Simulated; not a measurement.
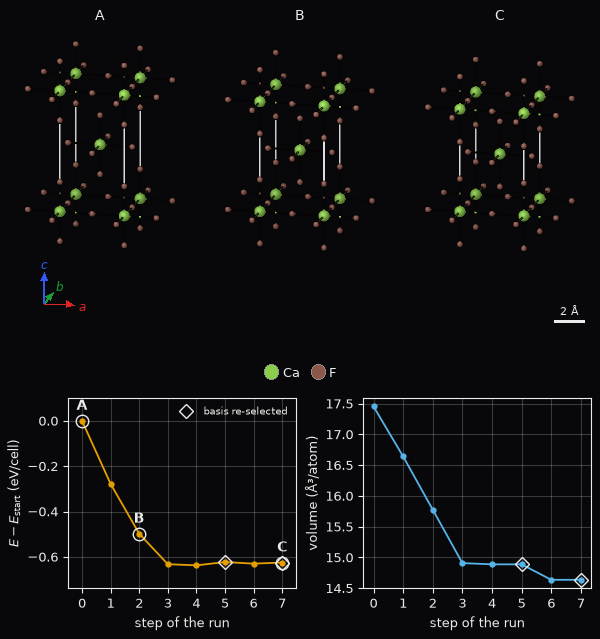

Frames of a relaxation of solid CaF$_{4}$ (a generated structure, set up in I4/mmm) (coarse preliminary run), marked on the history of the run. Style: ball-and-stick. Shown: the conventional cell (2 times the calculation's cell), slightly off an axis. Lengths and directions refer to the drawn axes.

All numbers below come from DFT PBE+D3(BJ), scalar-relativistic, plane waves, PAW. Settings: plane-wave cutoff 420 eV; k-point mesh 6 × 6 × 6; occupations gaussian; smearing width 0.1 eV; collinear spin; cell and atoms relaxed; force threshold 0.05 eV/Å; at most 80 steps.

> Describe the path.

The largest moves relative to the cell, 0.54 Å, are those of F atoms. Ca stays in place. The drawn cell changes as follows: a = b 4.520 → 4.495 Å (−0.5 %), c 8.545 → 7.244 Å (−15.2 %); the volume changes by −16.1 %. Among the contacts that change: Ca–F 2.094 → 2.311 Å, Ca–F 2.260 → 2.248 Å. The space group stays I4/mmm (No. 139). After 5 accepted moves (7 points after the start) the energy has fallen by 0.625 eV per cell of the calculation. Largest force component: 1.4 eV/Å at the start, 0.0041 eV/Å at the end. Pressure: 2.79 GPa at the start and 0.10 GPa at the end. At 2 points the geometry stayed and the basis and grid were re-selected for the new cell (energy shift of 14.5 meV per cell of the calculation at most each time). Cost: 17 s on 2 threads of AMD EPYC 9R45 96-Core Processor (Zen 5), with other jobs on the host, peak memory 0.47 GiB. Energy changes below include the shifts from bases selected anew. From step 0 to 2: F atoms move most (0.36 Å), volume −9.6 %, energy −0.498 eV per cell of the calculation. From step 2 to 7: F atoms move most (0.20 Å), volume −7.2 %, energy −0.127 eV per cell of the calculation.
